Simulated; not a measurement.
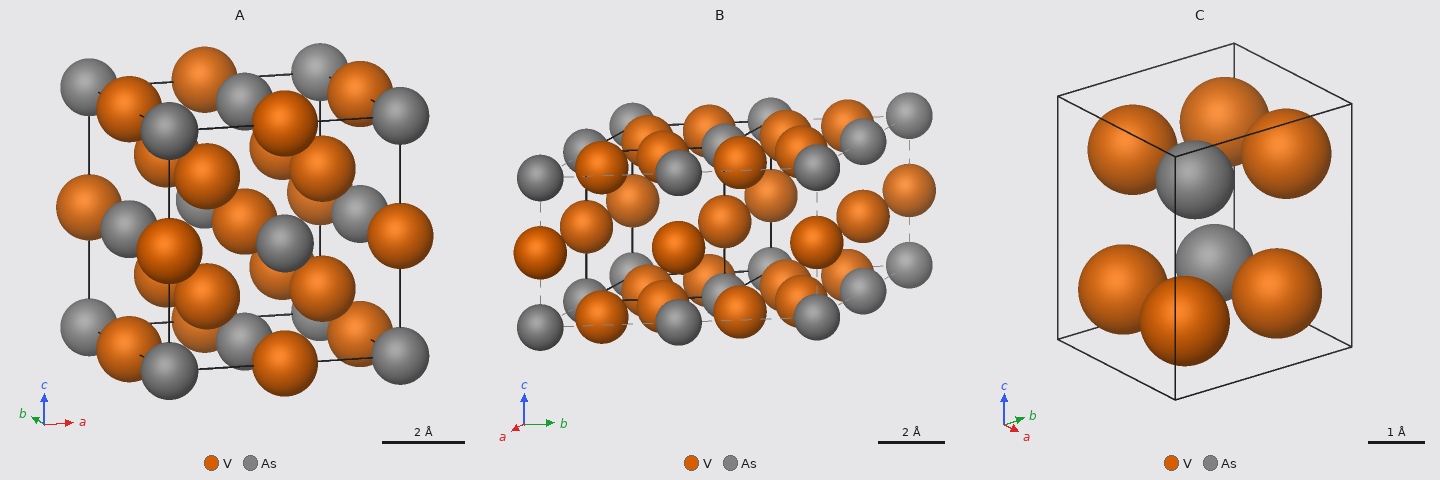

Three structures of V3As, each relaxed to rest (conventional cells in solid outline, small ones repeated, each panel with its own scale). Method: DFT PBE, scalar-relativistic, plane waves, PAW, without spin polarisation.

**What are the structures shown?**

A: D0₃ (BiF₃ or Fe₃Al type), Fm-3m; B: 4 atoms a cell on a primitive hexagonal lattice, P6/mmm; C: 8 atoms a cell on a primitive hexagonal lattice, P6_3/mmc.

**Which of these is lowest in energy, and how far above it do the others lie?**

C, then A (+111 meV/atom) and B (+930 meV/atom), energies at zero smearing.

**Collect the results in a table.**

| panel | structure | E − E(lowest) (meV/atom) | volume (Å³/atom) | gap (eV) |
| --- | --- | --- | --- | --- |
| C | P6_3/mmc | 0 | 13.6 | metal |
| A | Fm-3m | 111 | 13.3 | metal |
| B | P6/mmm | 930 | 18.2 | metal |

Some of these may be structure types tried for this composition rather than known phases, and the most stable form need not be among them. Gaps are taken on the k-mesh, the band path or extra points of each run.

Timing: 3 timed runs behind this (PBE cell relaxation; inputs of 4 to 8 atoms) took 6.9 to 42 s of wall time each, on one thread of AMD EPYC 9B45 (Zen 5). The hosts were shared, so the times are rough. The program was a development build.
